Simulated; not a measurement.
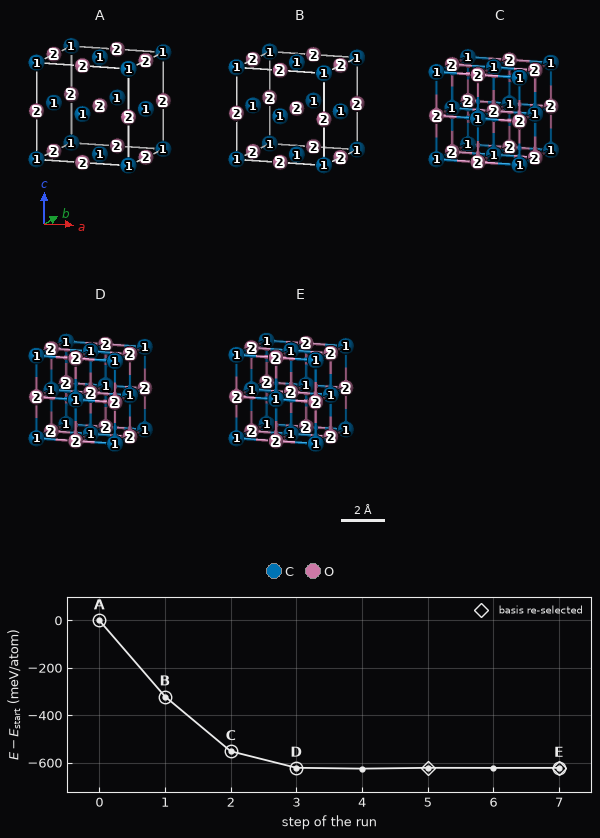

Frames of a relaxation of solid CO (built on the rock salt_225 type) (coarse preliminary run), marked on the history of the run. Style: ball-and-stick. Shown: the conventional cell (4 times the calculation's cell), slightly off an axis. Lengths and directions refer to the drawn axes.

Case: rock salt type (Fm-3m, No. 225).

All numbers below come from an electronic-structure code, DFT PBE, scalar-relativistic, plane waves, PAW.

Input
```yaml
crystal:
  lattice:
    - [0.0, 2.3004564749, 2.3004564749]
    - [2.3004564749, 0.0, 2.3004564749]
    - [2.3004564749, 2.3004564749, 0.0]
  atoms:
    - { symbol: C, position: [0.0, 0.0, 0.0] }
    - { symbol: O, position: [0.5, 0.5, 0.5] }
basis:
  ecutwfc: 420
kpoints:
  mp_grid: { grid: [6, 6, 6] }
hamiltonian:
  xc: pbe
scf:
  occupations: { method: gaussian, width: 0.1 }
  lower_state_search: "off"
output:
  forces: true
  stress: true
  eigenvalues: true
relax:
  adjacent_minimum: "off"
  f_tol: 0.04
  max_steps: 70
  cell: { stress_tol: 0.4 }
```

Run as
```bash
dft run input.yaml --threads 1 --pin off --max-ram 2560MiB --backend cpu --events-out ev --progress --plain --runs-dir out
```

### Describe the path.

The energy falls by 621 meV per atom in 5 accepted moves (7 points after the start). All forces vanish by symmetry, so only the cell relaxes. The pressure goes from −30.72 to −0.01 GPa. At 2 points the geometry stayed and the basis and grid were re-selected for the new cell (energy shift of 3.4 meV per atom at most each time). No atom moves by more than 0.005 Å relative to the cell. The drawn cell changes as follows: a = b = c 4.601 → 3.966 Å (−13.8 %); the volume changes by −36.0 %. Near-neighbour distances that change, for instance: C1–O2 2.300 → 1.983 Å. The space group stays Fm-3m (No. 225). Energy changes below include the shifts from bases selected anew. From step 0 to 1: volume −13.9 %, energy −320 meV per atom. From step 1 to 2: volume −14.6 %, energy −231 meV per atom. From step 2 to 3: volume −15.3 %, energy −69.6 meV per atom. From step 3 to 7: volume +2.9 %, energy −0.4 meV per atom.

Cost: the PBE cell relaxation behind this (2 atoms in its input) took 4.4 s (wall time) on one thread of Arm Neoverse V1, with a peak memory of 0.26 GiB. The host was shared, so the time is rough. The program was a development build.
